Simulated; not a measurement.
## LiPb: geometry relaxation

- system: LiPb (Pm-3m, 2 atoms in the cell)
- method: DFT, r2SCAN, plane waves, PAW, no spin polarisation

The structure is a generated one, with these elements put on the sites of a known structure type; it need not be a known phase.

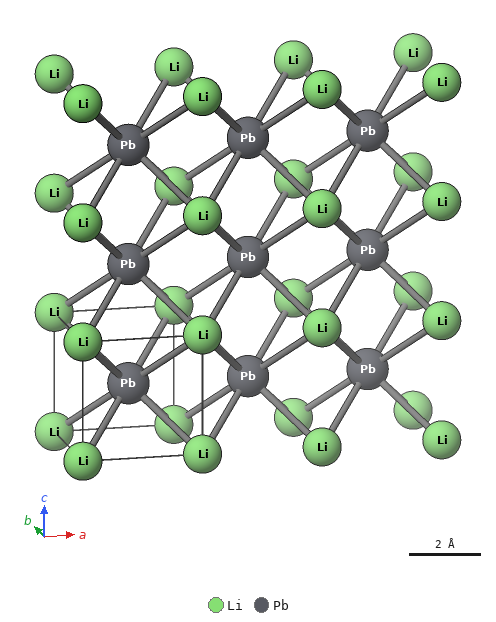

Fig. 1: The input geometry (ball-and-stick view of the cell of the calculation, repeated 3 × 1 × 3, seen slightly off an axis). Near neighbours in the crystal (not all of them lie inside the picture): Li has 8 Pb at 3.02 Å; Pb has 8 Li at 3.02 Å.

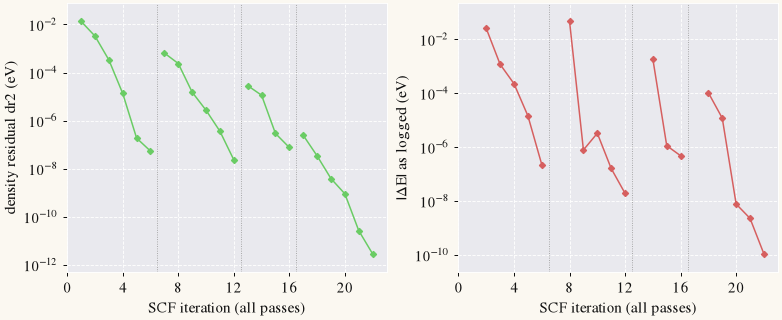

Fig. 2: Convergence of the self-consistent field: density residual dr2 and size of the energy change against the SCF iteration. The dotted lines part the SCF passes of the relaxation: geometry steps, rejected trials and re-solves on a re-selected basis. The passes take 6, 6, 4 and 6 iterations.

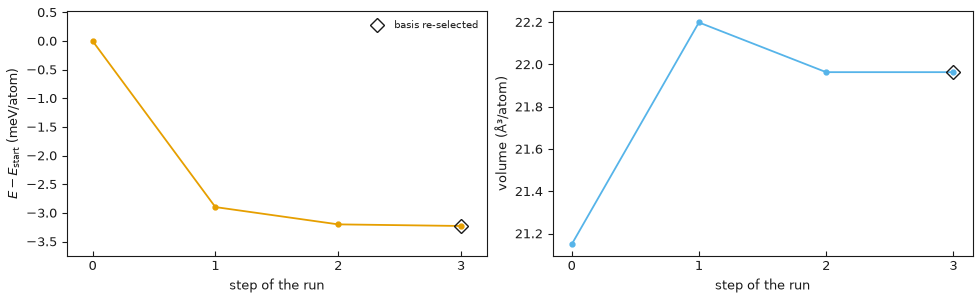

Fig. 3: Progress of the relaxation, step by step (the first geometry is step 0 here and step 1 in the log).

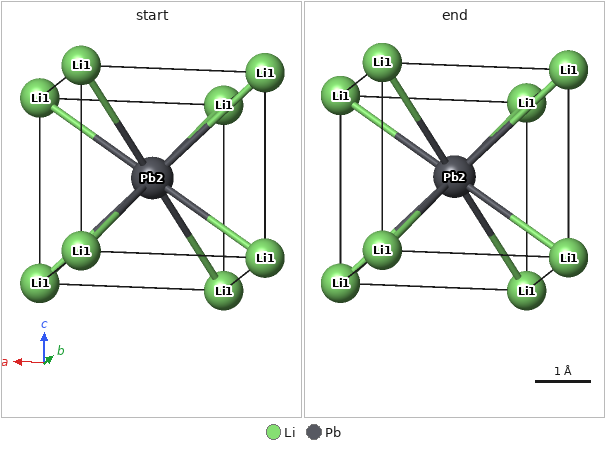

Fig. 4: Before (left) and after (right) the relaxation, at one scale (ball-and-stick view of the cell of the calculation, seen at an oblique angle). The atoms keep their places relative to the cell (all moves are under 0.005 Å). The drawn cell changes as follows: a = b = c 3.484 → 3.528 Å (+1.3 %); the volume changes by +3.9 %. Among the contacts that change: Li1–Pb2 3.017 → 3.056 Å. The space group stays Pm-3m (No. 221). Over 2 geometry steps the energy falls by 3.2 meV per atom. All forces vanish by symmetry, so only the cell relaxes. The pressure goes from 1.35 to −0.03 GPa. A last SCF at the same geometry on a re-selected plane-wave basis shifts the energy by next to nothing (0.0 meV per atom). (Atoms are counted from 1 in the order of the input.)

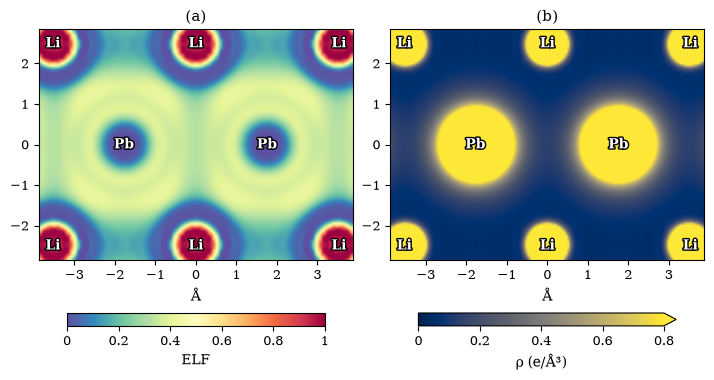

Fig. 5: (a) ELF; (b) valence pseudo-density on the (110) plane of the conventional cell. Atoms in the plane: Li and Pb. Li–Pb (3.06 Å): the density is about 0.14 e/Å³ at the midpoint; the ELF is about 0.40 at the midpoint (ionic bonding with no shared pair). Away from the nuclei the density in this plane falls to 0.05 e/Å³ at its lowest. The strong features right at Li lie inside the PAW spheres (semicore, d or f shells) and say nothing about bonding. In a PAW calculation such maps are meaningful between the atoms, not at the nuclei.

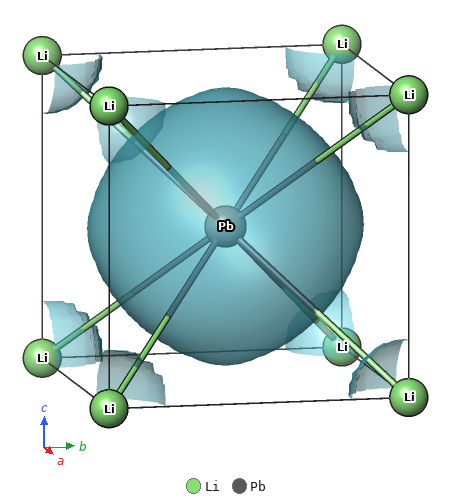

Fig. 6: Isosurface of the valence pseudo-density at 0.15 e/Å³ (cyan), seen slightly off an axis. Sticks mark near contacts. The outline is the cell set on symmetry axes. At this value the density breaks into separate islands; it holds about 85 % of the electrons treated as valence (semicore included). It is pinched off along the Li–Pb (3.06 Å) contacts. On the grid the lowest density along these lines, outside the cores, is 0.06 e/Å³ (Li–Pb, 3.06 Å).

The input that produced these results follows, with the program's output.

## The input
```yaml
crystal:
  lattice:
    - [3.48418, 0.0, 0.0]
    - [0.0, 3.48418, 0.0]
    - [0.0, 0.0, 3.48418]
  atoms:
    - { symbol: Li, position: [0.0, 0.0, 0.0] }
    - { symbol: Pb, position: [0.5, 0.5, 0.5] }
  symmetry: { tolerance: 0.0003 }
kpoints:
  mp_grid: { grid: [5, 5, 5], shift: [0, 0, 0] }
magnetization:
  spin_polarized: false
scf:
  occupations: { method: fermi_dirac }
  mixing: { algorithm: msr1, beta: 0.7, ndim: 2 }
hamiltonian:
  pseudopotentials: { kind: paw }
  xc: r2scan
basis:
  ecutwfc: 500
output:
  forces: true
  stress: true
  eigenvalues: true
  write_density: true
  write_potential: true
  elf: true
  volumetric_format: npy
relax:
  max_steps: 40
  cell: {}
```

Launch command:
```bash
dft run input.yaml --threads 1 --pin off --max-ram 2560MiB --backend cpu --events-out ev --progress --plain --runs-dir out
```

## Log
```
Engine: dft, x86_64-unknown-linux-gnu
Pseudopotentials: kind: paw
Pseudopotential: Li, paw, valence charge 3, recommended cutoff 500 eV (meta_gga), Li.paw
Pseudopotential: Pb, paw, valence charge 14, recommended cutoff 500 eV (meta_gga), Pb.paw
Functional definition: r2SCAN
  parameter k0 = 0.174
  parameter k1 = 0.065
  parameter a1 = 4.9479
  exchange = r2scan_x(k0 = k0, k1 = k1, a1 = a1)
  correlation = r2scan_c
Crystal: 2 atoms, lattice volume = 42.296 Å³
Basis set: ecut = 500 eV, 1045 PW (Γ), exchange–correlation on 108×108×108 points (64 copies of the dense FFT grid, shifted against one another)
Bands: 13, of which v1, the nominal top of the filled ones, is band 9 counted from 1 (8 counted from 0)
Symmetry: 48 space group operations
Space group: Pm-3m (ITA 221), of the structure as read, at distance tolerance 1.0e-3 Å
k-points: 10 of 125
Non-local potential: Li, projectors of the file, l = 0: 3, l = 1: 2, l = 2: 1
Non-local potential: Pb, projectors of the file, l = 0: 2, l = 1: 2, l = 2: 2, l = 3: 2
PAW form: soft (Blöchl's): semilocal exchange-correlation on the pseudo side does not see the compensation charge
PAW frozen core: Pb, regenerated for the run's functional (the file was generated under x = pbe(κ = 0.804, μ = 0.2195149727645171), c = pbe(β = 0.06672455060314922))
PAW one-centre angular grid: Li, 302 points (default); XC on 327 of its mesh's 2665 points in the sphere
PAW one-centre angular grid: Pb, 590 points (default); XC on 160 Gauss nodes
Initial density: superposition of atomic densities (neutral atoms: chi_scale 0, normalization atom), corrected by the library's trained network
Initial wavefunctions: pseudopotential atomic-orbital guess
Functional: x = r2scan, c = r2scan; τ floored in thin density (d = 2e-4 eV/Å³)
SCF iter   1: F=—  HF=-12126.510898 eV  |F-HF|=—  |Δ(HF+E_count)|=         —  Δρ=7.13e-3  dr2=1.35e-2  dr2_τ=3.91e-3  ethr=1.77e-3  ⟨swp⟩=5.7  Hψ=763  notcnv=0
preconditioner: auto → Kerker (q_TF=auto, 2.344 Å⁻¹)  [metal: Δε(μ)=0.281 eV  Ē_g=19.037 eV  σ=0.100 eV  W_gap=0.46  n_scr=6 (ndim 2)  ℏωp=22.1 eV  f_vac=0.000  D(μ)=0.92/eV (n_scr^D=6)]
SCF iter   2: F=—  HF=-12126.536320 eV  |F-HF|=—  |Δ(HF+E_count)|=   2.54e-2  Δρ=2.61e-3  dr2=3.30e-3  dr2_τ=6.42e-5  ethr=7.92e-5  ⟨swp⟩=2.0  Hψ=338  notcnv=0  defer=2
preconditioner: auto → Resta (q_TF=auto, 2.344 Å⁻¹)  ε∞=2.4  [insulator: Δε(μ)=0.328 eV  Ē_g=18.964 eV  σ=0.100 eV  W_gap=0.51  n_scr=6 (ndim 2)  ℏωp=22.1 eV  f_vac=0.000  D(μ)=0.93/eV (n_scr^D=6)  ε∞_Penn≈2.4]
SCF iter   3: F=—  HF=-12126.537496 eV  |F-HF|=—  |Δ(HF+E_count)|=   1.18e-3  Δρ=6.51e-4  dr2=3.37e-4  dr2_τ=5.22e-6  ethr=1.94e-5  ⟨swp⟩=2.8  Hψ=199  notcnv=0  defer=2
SCF iter   4: F=—  HF=-12126.537721 eV  |F-HF|=—  |Δ(HF+E_count)|=   2.25e-4  Δρ=1.25e-4  dr2=1.35e-5  dr2_τ=2.59e-7  ethr=1.98e-6  ⟨swp⟩=2.0  Hψ=153  notcnv=0  defer=2
SCF iter   5: F=—  HF=-12126.537736 eV  |F-HF|=—  |Δ(HF+E_count)|=   1.45e-5  Δρ=1.98e-5  dr2=1.87e-7  dr2_τ=3.60e-9  ethr=7.96e-8  ⟨swp⟩=3.0  Hψ=218  notcnv=0  defer=2
SCF iter   6: F=-12126.537736 eV  HF=-12126.537736 eV  |F-HF|=3.29e-8  |Δ(HF+E_count)|=   2.25e-7  Δρ=1.31e-5  dr2=5.40e-8  dr2_τ=1.77e-9  ethr=5.88e-10  ⟨swp⟩=10.7  Hψ=911  notcnv=0
SCF 1 converged in 6 iterations: F = -12126.537736 eV  dr2 = 5.40e-8
  greatest PAW one-centre occupation: 0.999 electrons in one spin orbital (limit 2), on the Li atom at site 0 (counted from 0), in its partial waves of l = 0
relax step   1: F+E_penalty+E_count = -12126.53773611 eV  Δ(F+E_penalty+E_count) = +0.000e0 eV  max|allowed force component| = 2.946e-28 eV/Å  Δτ_max = 0.0000 Å  P = +1.348 GPa  Ω = 42.296 Å³  (6 SCF iters, dr2 threshold 1.00e-7 eV, accepted)
Crystal: 2 atoms, lattice volume = 44.397 Å³
Basis set: ecut = 500 eV, 1141 PW (Γ), exchange–correlation on 108×108×108 points (64 copies of the dense FFT grid, shifted against one another)
Initial density: handed on by an earlier stage of this run
Initial wavefunctions: those handed on with the density
iter 1 solved again at ethr=3.13e-6 eV; its pass at ethr=3.10e-3 eV (dr2=5.32e-4 eV) is discarded
SCF iter   1: F=—  HF=-12126.497118 eV  |F-HF|=—  |Δ(HF+E_count)|=         —  Δρ=1.07e-3  dr2=6.48e-4  dr2_τ=1.33e-2  ethr=3.13e-6  ⟨swp⟩=2.4  Hψ=1043  notcnv=0
preconditioner: auto → Kerker (q_TF=auto, 2.325 Å⁻¹)  [metal: Δε(μ)=0.219 eV  Ē_g=18.744 eV  σ=0.100 eV  W_gap=0.40  n_scr=6 (ndim 2)  ℏωp=21.6 eV  f_vac=0.000  D(μ)=0.96/eV (n_scr^D=6)]
SCF iter   2: F=—  HF=-12126.543531 eV  |F-HF|=—  |Δ(HF+E_count)|=   4.64e-2  Δρ=7.66e-4  dr2=2.38e-4  dr2_τ=2.68e-6  ethr=3.13e-6  ⟨swp⟩=2.2  Hψ=262  notcnv=0
SCF iter   3: F=—  HF=-12126.543531 eV  |F-HF|=—  |Δ(HF+E_count)|=   7.84e-7  Δρ=1.38e-4  dr2=1.53e-5  dr2_τ=1.72e-6  ethr=1.40e-6  ⟨swp⟩=2.0  Hψ=153  notcnv=0
SCF iter   4: F=—  HF=-12126.543534 eV  |F-HF|=—  |Δ(HF+E_count)|=   3.27e-6  Δρ=5.32e-5  dr2=2.71e-6  dr2_τ=2.79e-8  ethr=8.98e-8  ⟨swp⟩=2.7  Hψ=204  notcnv=0
SCF iter   5: F=—  HF=-12126.543534 eV  |F-HF|=—  |Δ(HF+E_count)|=   1.61e-7  Δρ=1.80e-5  dr2=3.62e-7  dr2_τ=1.56e-9  ethr=1.59e-8  ⟨swp⟩=2.7  Hψ=205  notcnv=0
SCF iter   6: F=-12126.543534 eV  HF=-12126.543534 eV  |F-HF|=3.82e-9  |Δ(HF+E_count)|=   1.92e-8  Δρ=6.38e-6  dr2=2.34e-8  dr2_τ=6.58e-11  ethr=1.18e-9  ⟨swp⟩=9.3  Hψ=931  notcnv=0
SCF 2 converged in 6 iterations: F = -12126.543534 eV  dr2 = 2.34e-8
relax step   2: F+E_penalty+E_count = -12126.54353365 eV  Δ(F+E_penalty+E_count) = -5.798e-3 eV  max|allowed force component| = 8.353e-30 eV/Å  Δτ_max = 0.0000 Å  P = -0.370 GPa  Ω = 44.397 Å³  energy of the carried Pulay correction = -5.847e-5 eV  (6 SCF iters, dr2 threshold 2.00e-7 eV, accepted)
Crystal: 2 atoms, lattice volume = 43.926 Å³
iter 1 solved again at ethr=4.89e-8 eV; its pass at ethr=3.10e-3 eV (dr2=8.31e-6 eV) is discarded
SCF iter   1: F=—  HF=-12126.542273 eV  |F-HF|=—  |Δ(HF+E_count)|=         —  Δρ=2.23e-4  dr2=2.86e-5  dr2_τ=6.20e-4  ethr=4.89e-8  ⟨swp⟩=3.2  Hψ=1040  notcnv=0
eigensolver tolerance schedule calibrated: the retry pair's looser diagonalisation under-reported the residual by θ = 0.71 (0.15/decade); ethr = c·dr2/N_el runs at the constant in force after the calibration composes with the one it found (an armed cap, an earlier calibration), c = 4.6e-2
preconditioner: auto → Kerker (q_TF=auto, 2.329 Å⁻¹)  [metal: Δε(μ)=0.229 eV  Ē_g=18.736 eV  σ=0.100 eV  W_gap=0.41  n_scr=6 (ndim 2)  ℏωp=21.7 eV  f_vac=0.000  D(μ)=0.94/eV (n_scr^D=6)]
SCF iter   2: F=—  HF=-12126.544136 eV  |F-HF|=—  |Δ(HF+E_count)|=   1.86e-3  Δρ=1.66e-4  dr2=1.14e-5  dr2_τ=1.12e-7  ethr=4.89e-8  ⟨swp⟩=2.9  Hψ=233  notcnv=0
SCF iter   3: F=—  HF=-12126.544137 eV  |F-HF|=—  |Δ(HF+E_count)|=   1.13e-6  Δρ=2.20e-5  dr2=2.93e-7  dr2_τ=9.59e-8  ethr=3.06e-8  ⟨swp⟩=2.2  Hψ=206  notcnv=0
SCF iter   4: F=-12126.544138 eV  HF=-12126.544138 eV  |F-HF|=1.64e-9  |Δ(HF+E_count)|=   4.78e-7  Δρ=1.13e-5  dr2=7.62e-8  dr2_τ=1.14e-9  ethr=5.38e-10  ⟨swp⟩=9.9  Hψ=936  notcnv=0
SCF 3 converged in 4 iterations: F = -12126.544138 eV  dr2 = 7.62e-8
relax step   3: F+E_penalty+E_count = -12126.54413791 eV  Δ(F+E_penalty+E_count) = -6.043e-4 eV  max|allowed force component| = 1.684e-29 eV/Å  Δτ_max = 0.0000 Å  P = -0.029 GPa  Ω = 43.926 Å³  energy of the carried Pulay correction = -4.563e-5 eV  (4 SCF iters, dr2 threshold 2.00e-7 eV, accepted)
Initial wavefunctions: pseudopotential atomic-orbital guess (no wavefunctions were taken with the density)
iter 1 solved again at ethr=1.90e-7 eV; its pass at ethr=3.10e-3 eV (dr2=3.23e-5 eV) is discarded
SCF iter   1: F=—  HF=-12126.544079 eV  |F-HF|=—  |Δ(HF+E_count)|=         —  Δρ=1.16e-4  dr2=2.46e-7  dr2_τ=1.13e-7  ethr=1.90e-7  ⟨swp⟩=3.6  Hψ=1118  notcnv=0
preconditioner: auto → Kerker (q_TF=auto, 2.329 Å⁻¹)  [metal: Δε(μ)=0.232 eV  Ē_g=18.733 eV  σ=0.100 eV  W_gap=0.41  n_scr=6 (ndim 2)  ℏωp=21.7 eV  f_vac=0.000  D(μ)=0.95/eV (n_scr^D=6)]
SCF iter   2: F=—  HF=-12126.544182 eV  |F-HF|=—  |Δ(HF+E_count)|=   1.04e-4  Δρ=3.60e-5  dr2=3.42e-8  dr2_τ=1.68e-7  ethr=1.44e-9  ⟨swp⟩=2.0  Hψ=218  notcnv=0
SCF iter   3: F=—  HF=-12126.544194 eV  |F-HF|=—  |Δ(HF+E_count)|=   1.19e-5  Δρ=2.44e-6  dr2=3.87e-9  dr2_τ=9.50e-11  ethr=2.01e-10  ⟨swp⟩=2.0  Hψ=218  notcnv=0
SCF iter   4: F=—  HF=-12126.544194 eV  |F-HF|=—  |Δ(HF+E_count)|=   7.72e-9  Δρ=1.12e-6  dr2=9.00e-10  dr2_τ=3.21e-11  ethr=2.28e-11  ⟨swp⟩=2.0  Hψ=217  notcnv=0
SCF iter   5: F=—  HF=-12126.544194 eV  |F-HF|=—  |Δ(HF+E_count)|=   2.27e-9  Δρ=2.45e-7  dr2=2.65e-11  dr2_τ=1.06e-12  ethr=5.29e-12  ⟨swp⟩=2.0  Hψ=174  notcnv=0
SCF iter   6: F=-12126.544194 eV  HF=-12126.544194 eV  |F-HF|=1.09e-11  |Δ(HF+E_count)|=  1.09e-10  Δρ=9.00e-8  dr2=2.85e-12  dr2_τ=2.60e-14  ethr=1.00e-12  ⟨swp⟩=6.6  Hψ=582  notcnv=0
SCF 4 converged in 6 iterations: F = -12126.544194 eV  dr2 = 2.85e-12
relax step   4: F+E_penalty+E_count = -12126.54419411 eV  Δ(F+E_penalty+E_count) = -5.620e-5 eV  max|allowed force component| = 1.936e-28 eV/Å  Δτ_max = 0.0000 Å  P = -0.027 GPa  Ω = 43.926 Å³  stress off target by 2.73e-2 GPa  SCF on the basis re-selected at this cell (its energy is not comparable with the rows above)  (6 SCF iters)
basis re-selected at this cell: Δ(F+E_penalty+E_count) = -5.620e-5 eV, ΔP = +0.001 GPa vs the last step (what re-selecting the basis moved, of the pressure what is left beyond the Pulay correction that the steps carried, after the strain that the cell walked since its last selection, with what the two solves' SCF thresholds leave and, on support functions, any second-order correction that the steps lacked; it is no measure of the basis error at this ecutwfc). This SCF's stress stands 2.73e-2 GPa from its target on what of the cell is left free (relax.cell.stress_tol is 5.00e-2 GPa) and its largest allowed force component is 1.94e-28 eV/Å (relax.f_tol is 1.00e-2 eV/Å): within both
SCF converged after 6 iterations
Free energy (F): -12126.544194 eV
Harris-Foulkes:  -12126.544194 eV  (|F-HF|=1.09e-11)
Internal energy: -12126.514906 eV  (E = F + TS)
E sigma→0 (E₀):  -12126.529550 eV
Entropy (-TS):   -0.029288 eV (-14.644 meV/atom)
Fermi energy:    8.503233 eV
--- Per-component energies (eV) ---
  E_band       = -152.994652
  E_kinetic    = 311.848807
  E_local      = -1241.856250  (includes V_loc(G=0)·N_el)
  E_nonlocal   = 317.081132
  E_hartree    = 485.746877
  E_xc         = -217.786408
  E_vxc        = -159.605608  (∫ρ·V_xc dr)
  E_paw        = -10458.181270  (= ΣΔE_a)
  E_vpaw       = -363.866908  (= ΣTr[D̂ρ^β])
  E_aug_tail   = -0.000090  (compensation charges beyond the density's cutoff)
  E_vtau       = 11.910490  (kinetic-family band-sum trace: ∫τ·v_τ [+ j·A + Jᵃ·Aᵃ] dr)
  E_ewald      = -1324.333206
  E_core_change = 0.965502  (= ΣΔE_core)
  E_smearing   = -0.029288  (= −TS)
  E_closure    = -0.000000  (closes the sum)
  Σ components = -12126.544194   (vs F -12126.544194, Δ=0.00e0)
--- Forces (eV/Å), atoms counted from 1 ---
  atom   1  Li    -0.00000000    -0.00000000    -0.00000000
  atom   2  Pb     0.00000000     0.00000000     0.00000000
  max |Σ_I F_I| component: 3.87e-28 eV/Å
--- Stress (GPa, compression-positive) ---
       -0.027313      -0.000000      -0.000000
       -0.000000      -0.027313      -0.000000
       -0.000000      -0.000000      -0.027313
  P = ⅓ Tr σ = -0.0273 GPa (-0.273 kbar)
--- Band table (eV; the first three rows and the last of 10) ---
  k-point 0: bands = ["-40.0904", "-9.2747", "-9.2747", "-9.0024", "-9.0024", "-9.0024", "-2.8269", "10.7368", "10.7368", "10.7368", "14.6143", "15.1335", "15.1335"]
  k-point 1: bands = ["-40.0900", "-9.2689", "-9.1910", "-9.0328", "-9.0328", "-8.9997", "-2.4041", "7.6756", "11.3057", "11.3057", "14.8254", "15.5055", "18.7581"]
  k-point 2: bands = ["-40.0893", "-9.2596", "-9.0815", "-9.0815", "-9.0580", "-8.9954", "-1.4054", "4.5520", "12.7122", "12.7122", "15.0113", "16.6030", "16.9877"]
  k-point 9: bands = ["-40.0872", "-9.1737", "-9.1733", "-9.1733", "-8.9001", "-8.9001", "1.6253", "7.3728", "7.4891", "7.4891", "11.9948", "11.9948", "12.7938"]
--- Relaxed structure (3 steps of the walk, 3 accepted, 1 SCFs on fresh bases) ---
  F+E_penalty+E_count = -12126.54419411 eV   max|allowed force component| = 1.936e-28 eV/Å   (the final SCF, on the basis selected at the relaxed cell)
  cell:  # Å, volume = 43.9263 Å³
    - [3.5283770662090665, -1.4444474582904269e-34, -8.9876730738071e-34]
    - [-1.4444474582904269e-34, 3.5283770662090665, 0.0]
    - [-8.9876730738071e-34, 0.0, 3.5283770662090665]
  atoms:
    - { symbol: Li, position: [2.39531150102817e-34, -1.105528385093328e-34, 5.527641925463288e-35] }
    - { symbol: Pb, position: [0.49999999999999994, 0.49999999999999994, 0.49999999999999994] }
```

## Trajectory as extended XYZ (Å, eV, eV/Å), 4 frames, from step=1 to step=4
```
2
Lattice="3.4842 0.0000 0.0000 0.0000 3.4842 0.0000 0.0000 0.0000 3.4842" Properties=species:S:1:pos:R:3:forces:R:3 step=1 energy=-12126.53774 pressure_GPa=1.35
Li    0.0000    0.0000    0.0000    0.0000   0.0000   0.0000
Pb    1.7421    1.7421    1.7421    0.0000   0.0000   0.0000
2
Lattice="3.5409 0.0000 0.0000 0.0000 3.5409 0.0000 0.0000 0.0000 3.5409" Properties=species:S:1:pos:R:3:forces:R:3 step=2 energy=-12126.54353 pressure_GPa=-0.37
Li    0.0000    0.0000    0.0000    0.0000   0.0000   0.0000
Pb    1.7705    1.7705    1.7705    0.0000   0.0000   0.0000
2
Lattice="3.5284 0.0000 0.0000 0.0000 3.5284 0.0000 0.0000 0.0000 3.5284" Properties=species:S:1:pos:R:3:forces:R:3 step=3 energy=-12126.54414 pressure_GPa=-0.03
Li    0.0000    0.0000    0.0000    0.0000   0.0000   0.0000
Pb    1.7642    1.7642    1.7642    0.0000   0.0000   0.0000
2
Lattice="3.5284 0.0000 0.0000 0.0000 3.5284 0.0000 0.0000 0.0000 3.5284" Properties=species:S:1:pos:R:3:forces:R:3 step=4 energy=-12126.54419 pressure_GPa=-0.03
Li    0.0000    0.0000    0.0000    0.0000   0.0000   0.0000
Pb    1.7642    1.7642    1.7642    0.0000   0.0000   0.0000
```

## Key numbers

| quantity | value |
| --- | --- |
| outcome | converged |
| space group (tolerance 0.01 Å) | Pm-3m (221) |
| electrons treated | 17 |
| free energy | −12126.5442 eV |
| Fermi energy | 8.503 eV |
| pressure | −0.03 GPa |
| final volume | 43.93 Å³ |
| largest force (length of the vector) at the end | under 0.001 eV/Å |
| final cell | a = 3.528 Å, b = 3.528 Å, c = 3.528 Å, α = 90.00°, β = 90.00°, γ = 90.00° |
| hardware | 1 thread of Intel Xeon (Sapphire Rapids), 288 GiB of memory available, shared host |
| wall time | 6.2 s |
| peak memory | 0.47 GiB |

## Remarks

Settings chosen away from the usual ones: scf.mixing.algorithm set to msr1; scf.mixing.beta set to 0.7; scf.mixing.ndim set to 2. Spin–orbit coupling is left out, which matters for Pb.
